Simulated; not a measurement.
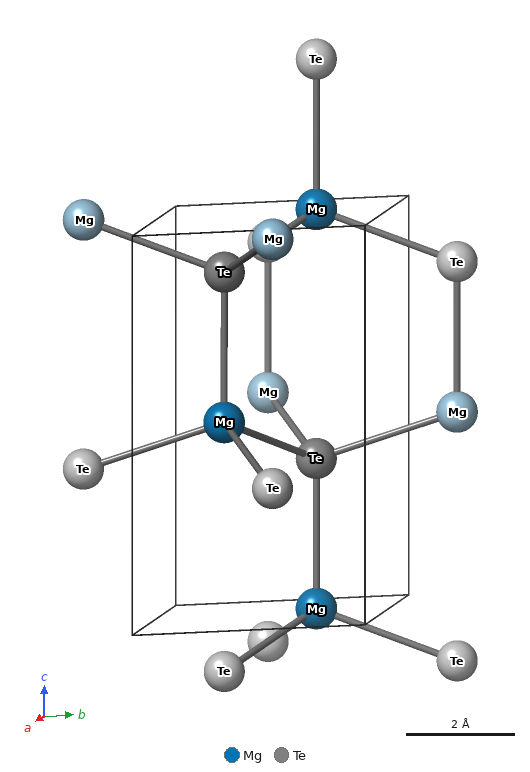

We look at a ball-and-stick model of the crystal slightly off an axis. The unit cell is outlined; an atom on or near a face, edge or corner is repeated at each equivalent position. Neighbours across the faces are drawn wherever a bond reaches them, in fainter colours.

MgTe, a = 4.578 Å, b = 4.599 Å, c = 7.455 Å, α = 90.00°, β = 90.00°, γ = 120.45°. Strictly the space group is P2_1 (No. 4, within 0.01 Å). It is a distorted form of a primitive hexagonal structure, space group P6_3mc (No. 186) within 0.25 Å: wurtzite. It derives from a structure type filled with these elements by a generator (whether the compound takes this form wasn't checked). The cell was then strained or its atoms displaced on purpose. It went into a calculation with the program.

This one geometry was computed with an electronic-structure code (DFT, plane waves, PAW) at three levels of theory: r2SCAN, HSE06 and PBE. It was relaxed with r2SCAN and then strained.

Q: How does the band gap change with the level of theory?

A: PBE: a gap of 2.44 eV, direct; r2SCAN: a gap of 3.14 eV, direct; HSE06: a gap of 3.30 eV, direct.

Q: Collect the results in a table.

A:
| level | cutoff (eV) | k-mesh of the run's cell | gap (eV) | pressure (GPa) |
| --- | --- | --- | --- | --- |
| r2SCAN | 500 | 6×6×4 | 3.14 | 0.0 |
| HSE06 | 420 | 6×6×2 | 3.30 | -0.1 |
| PBE | 420 | 6×6×4 | 2.44 | 0.7 |

Gaps are taken on the k-mesh, the band path or extra points of each run.

Wall times with 4 atoms in the input: PBE single point, 3.3 s; r2SCAN single point, 6.7 s; HSE06 single point, 74 s. They ran on 4 threads (processor not recorded). Launch command: `dft run input.yaml --threads 4 --pin off --max-ram 3686MiB --backend cpu --events-out ev --progress --plain --runs-dir out`. This isn't a like-for-like benchmark. The program was a development build.
